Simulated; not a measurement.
Geometry relaxation, with input and output: Bi (part 2 of 2)

Bi (2 atoms in the cell); DFT PBE+D3(BJ), scalar-relativistic, plane waves, PAW, no spin polarisation; cutoff 420 eV, 12×12×12 k-mesh, Gaussian smearing of 0.1 eV. The structure was made by a generator; it need not be a known phase.

Geometry of the input (Å; fractional positions):
```
2.2637  1.3069  3.9284
-2.2637  1.3069  3.9284
0.0000  -2.6139  3.9284
Bi 0.2353  0.2353  0.2353
Bi 0.7647  0.7647  0.7647
```

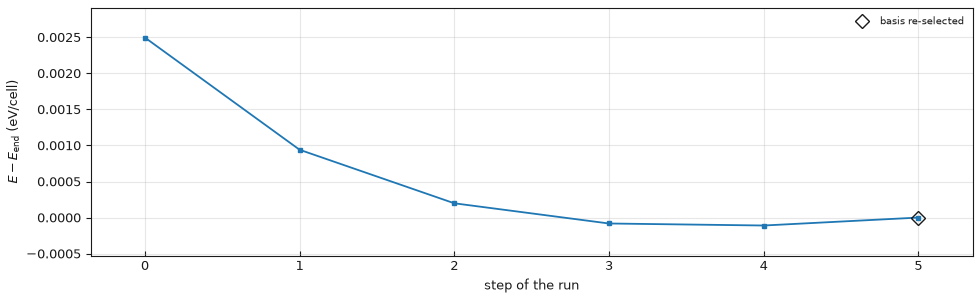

Fig. 1: Progress of the relaxation, step by step (the first geometry is step 0 here and step 1 in the log).

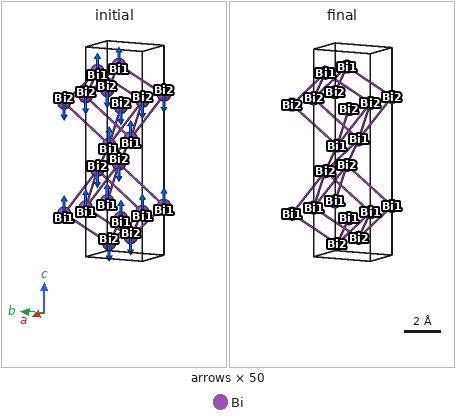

Fig. 2: Before (left) and after (right) the relaxation, at one scale (ball-and-stick view of the cell 3 times as large as that of the calculation, set on its symmetry axes, repeated 2 × 1 × 1, seen at an oblique angle). The blue arrows give the displacements (without the part carried along by the change of the cell), magnified 50 times. After 4 geometry steps the energy has fallen by 2.6 meV per cell of the calculation. The largest force component goes from 0.12 to 0.0007 eV/Å. Pressure: 0.04 GPa at the start and 0.00 GPa at the end. The largest moves relative to the cell, 0.021 Å, are those of Bi1 and Bi2. Cell: a = b 4.527 → 4.533 Å (+0.1 %), c 11.785 → 11.659 Å (−1.1 %). Volume −0.8 %. Among the contacts that change: Bi1–Bi2 3.489 → 3.448 Å. The space group stays R-3m (No. 166). A last SCF at the same geometry on a re-selected plane-wave basis shifts the energy by +0.1 meV per cell of the calculation. (Atoms are counted from 1 in the order of the input.)

```
basis re-selected at this cell: Δ(F+E_penalty+E_count) = +1.099e-4 eV, ΔP = +0.001 GPa vs the last step (what re-selecting the basis moved, of the pressure what is left beyond the Pulay correction that the steps carried, after the strain that the cell walked since its last selection, with what the two solves' SCF thresholds leave and, on support functions, any second-order correction that the steps lacked; it is no measure of the basis error at this ecutwfc). This SCF's stress stands 6.81e-3 GPa from its target on what of the cell is left free (relax.cell.stress_tol is 5.00e-2 GPa) and its largest allowed force component is 6.96e-4 eV/Å (relax.f_tol is 5.00e-3 eV/Å): within both
SCF converged after 5 iterations
Free energy (F): -24793.997958 eV
Harris-Foulkes:  -24793.997958 eV  (|F-HF|=2.18e-11)
Internal energy: -24793.996797 eV  (E = F + TS)
E sigma→0 (E₀):  -24793.997377 eV
Entropy (-TS):   -0.001160 eV (-0.580 meV/atom)
Fermi energy:    9.967647 eV
--- Per-component energies (eV) ---
  E_band       = -210.753773
  E_kinetic    = 605.220636
  E_local      = -3077.919247  (includes V_loc(G=0)·N_el)
  E_nonlocal   = 1118.976812
  E_hartree    = 1001.783842
  E_xc         = -302.497692
  E_vxc        = -288.462342  (∫ρ·V_xc dr)
  E_paw        = -21326.418934  (= ΣΔE_a)
  E_vpaw       = -572.136470  (= ΣTr[D̂ρ^β])
  E_aug_tail   = -0.000877  (compensation charges beyond the density's cutoff)
  E_ewald      = -2812.217548
  E_disp       = -0.923790  (pairwise vdW)
  E_smearing   = -0.001160  (= −TS)
  E_closure    = -0.000000  (closes the sum)
  Σ components = -24793.997958   (vs F -24793.997958, Δ=0.00e0)
--- Forces (eV/Å), atoms counted from 1 ---
  atom   1  Bi     0.00000000     0.00000000    -0.00069645
  atom   2  Bi    -0.00000000    -0.00000000     0.00069645
  max |Σ_I F_I| component: 1.85e-17 eV/Å
--- Stress (GPa, compression-positive) ---
        0.003416       0.000000      -0.000000
        0.000000       0.003416       0.000000
       -0.000000       0.000000      -0.006805
  P = ⅓ Tr σ = 0.0000 GPa (0.000 kbar)
--- Band table (eV; the first three rows and the last of 189) ---
  k-point 0: bands = ["-12.9814", "-12.9814", "-12.8279", "-12.8279", "-12.8172", "-12.6398", "-12.6330", "-12.6330", "-12.5059", "-12.5059", "-3.1677", "2.5800", "8.4656", "8.7334", "8.7334", "12.7253", "13.0166", "13.0166", "15.4785"]
  k-point 1: bands = ["-12.9755", "-12.9746", "-12.8253", "-12.8240", "-12.8137", "-12.6429", "-12.6362", "-12.6355", "-12.5136", "-12.5123", "-3.1015", "2.4175", "8.5008", "8.7365", "8.7490", "12.5621", "12.6819", "12.8227", "15.2152"]
  k-point 2: bands = ["-12.9584", "-12.9545", "-12.8181", "-12.8129", "-12.8032", "-12.6529", "-12.6456", "-12.6420", "-12.5356", "-12.5306", "-2.9042", "1.9717", "8.5717", "8.7515", "8.8137", "11.8907", "12.2314", "12.3460", "14.9932"]
  k-point 188: bands = ["-12.8661", "-12.8661", "-12.7820", "-12.7820", "-12.7660", "-12.6877", "-12.6706", "-12.6706", "-12.6325", "-12.6325", "-1.7374", "-0.1597", "9.1752", "9.4487", "9.4487", "10.4889", "10.4889", "10.5352", "17.2566"]
--- Relaxed structure (5 steps of the walk, 5 accepted, 1 SCFs on fresh bases) ---
  F+E_penalty+E_count = -24793.99795764 eV   max|allowed force component| = 6.964e-4 eV/Å   (the final SCF, on the basis selected at the relaxed cell)
  cell:  # Å, volume = 69.1630 Å³
    - [2.266592089083986, 1.3086175527592279, 3.8863021554219146]
    - [-2.266592089083986, 1.3086175527592279, 3.8863021554219146]
    - [-1.4261313783099717e-33, -2.6172351055679193, 3.886302155405259]
  atoms:
    - { symbol: Bi, position: [0.2370960678772191, 0.2370960678772191, 0.23709606787721907] }
    - { symbol: Bi, position: [0.7629039321227813, 0.7629039321227813, 0.7629039321227812] }
```

Trajectory as extended XYZ (Å, eV, eV/Å), 6 frames, from step=1 to step=6:
```
2
Lattice="2.2637 1.3069 3.9284 -2.2637 1.3069 3.9284 0.0000 -2.6139 3.9284" Properties=species:S:1:pos:R:3:forces:R:3 step=1 energy=-24793.99546 pressure_GPa=0.04
Bi    0.0000    0.0000    2.7731    0.0000   0.0000   0.1152
Bi    0.0000    0.0000    9.0121    0.0000   0.0000  -0.1152
2
Lattice="2.2627 1.3064 3.9271 -2.2627 1.3064 3.9271 0.0000 -2.6128 3.9271" Properties=species:S:1:pos:R:3:forces:R:3 step=2 energy=-24793.99702 pressure_GPa=-0.28
Bi    0.0000    0.0000    2.7918    0.0000   0.0000  -0.0365
Bi    0.0000    0.0000    8.9895    0.0000   0.0000   0.0365
2
Lattice="2.2628 1.3065 3.9104 -2.2628 1.3065 3.9104 0.0000 -2.6129 3.9104" Properties=species:S:1:pos:R:3:forces:R:3 step=3 energy=-24793.99776 pressure_GPa=-0.06
Bi    0.0000    0.0000    2.7784    0.0000   0.0000  -0.0018
Bi    0.0000    0.0000    8.9528    0.0000   0.0000   0.0018
2
Lattice="2.2653 1.3079 3.8913 -2.2653 1.3079 3.8913 0.0000 -2.6157 3.8913" Properties=species:S:1:pos:R:3:forces:R:3 step=4 energy=-24793.99804 pressure_GPa=0.03
Bi    0.0000    0.0000    2.7663    0.0000   0.0000   0.0074
Bi    0.0000    0.0000    8.9075    0.0000   0.0000  -0.0074
2
Lattice="2.2666 1.3086 3.8863 -2.2666 1.3086 3.8863 0.0000 -2.6172 3.8863" Properties=species:S:1:pos:R:3:forces:R:3 step=5 energy=-24793.99807 pressure_GPa=-0.00
Bi    0.0000    0.0000    2.7643    0.0000   0.0000  -0.0007
Bi    0.0000    0.0000    8.8946    0.0000   0.0000   0.0007
2
Lattice="2.2666 1.3086 3.8863 -2.2666 1.3086 3.8863 0.0000 -2.6172 3.8863" Properties=species:S:1:pos:R:3:forces:R:3 step=6 energy=-24793.99796 pressure_GPa=0.00
Bi    0.0000    0.0000    2.7643    0.0000   0.0000  -0.0007
Bi    0.0000    0.0000    8.8946    0.0000   0.0000   0.0007
```

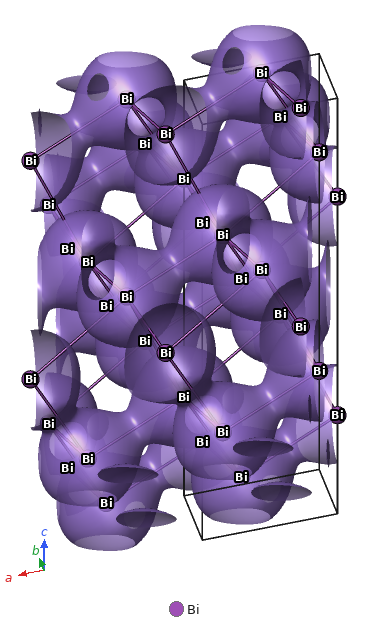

Fig. 3: Isosurface of the valence electron density at 0.2 e/Å³ (purple), seen at an oblique angle. Sticks mark near contacts. The outline is the cell set on symmetry axes. At this value the density is joined into sheets; it holds about 85 % of the electrons treated as valence (semicore included). It is pinched off along the Bi–Bi (3.45 Å) contacts. On the grid the lowest density along these lines, outside the cores, is 0.28 e/Å³ (Bi–Bi, 3.09 Å) and 0.15 e/Å³ (Bi–Bi, 3.45 Å). In a PAW calculation such maps are meaningful between the atoms, not at the nuclei.

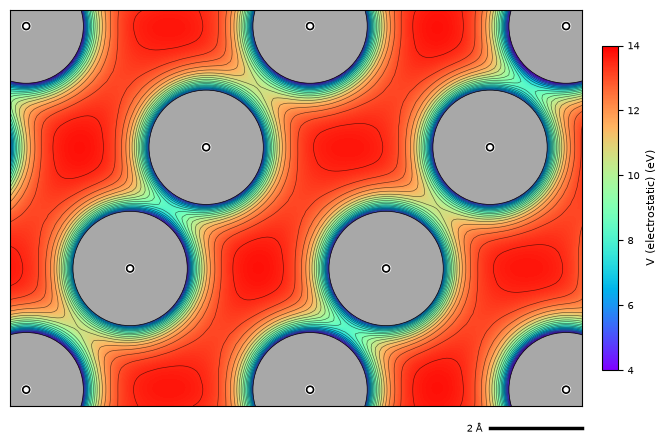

Fig. 4: Electrostatic potential energy of an electron on the (110) plane of the conventional cell. Circles mark the nuclei in the plane (Bi). Grey discs, where drawn, cover atomic cores. The section cuts through Bi sites. Outside the cores the potential energy rises away from the atoms and is highest about 2.8 Å from the nearest atoms; outside the discs it spans about 9 eV, and its zero is arbitrary.

A run of the PBE+D3(BJ) cell relaxation behind this (2 atoms in its input) took 12 s on 8 threads of Intel Xeon Platinum 8559C (Emerald Rapids). Launch command: `dft run input.yaml --threads 8 --pin off --max-ram 14336MiB --backend cpu --events-out ev --progress --plain --runs-dir out`. The host was shared, and the program was a development build.
